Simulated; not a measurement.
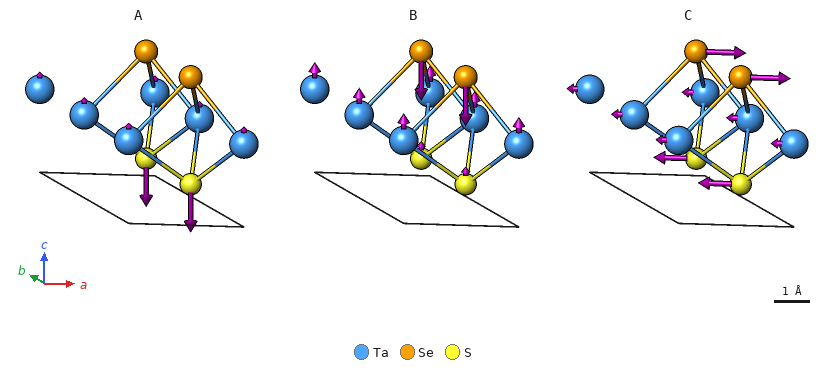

Three optical modes of a free-standing layer of TaSeS (a generated structure) at the zone centre, in no order (one member of each degenerate set). Displacements are drawn as purple arrows; their common scale and sign are arbitrary. Style: ball-and-stick. Shown: the 1 × 2 repeat of the cell, outlined in the plane, without the vacuum, slightly off an axis.

Theory: DFT PBE, scalar-relativistic, plane waves, PAW. Set-up: plane-wave cutoff 420 eV; k-point mesh 18 × 18 × 1; occupations fermi dirac; smearing width 0.15 eV; no spin polarisation.

The frequencies depend somewhat on the k-mesh and the smearing.

> Order them from the lowest to the highest frequency (imaginary ones first).

C (152 cm⁻¹), B (251 cm⁻¹), A (351 cm⁻¹). C, E: The Se sublattice moves against the S and Ta sublattices, along a of the drawn cell; the kinetic energy is shared as Se 68 %, S 19 %, Ta 13 %. B, A₁: The Se sublattice moves against the Ta and S sublattices, along c of the drawn cell; the kinetic energy is shared as Se 72 %, Ta 26 %, S 2 %. A, A₁: The Se atoms hardly move; the S sublattice moves against the Ta sublattice, along c of the drawn cell; the kinetic energy is shared as S 87 %, Ta 12 %, Se 1 %. The crystal is metallic in this run.

Limits of the set-up: the cell has an odd number of electrons but was run without spin polarisation; an odd number of electrons was run without spin polarisation, which fails if the electron would localise.
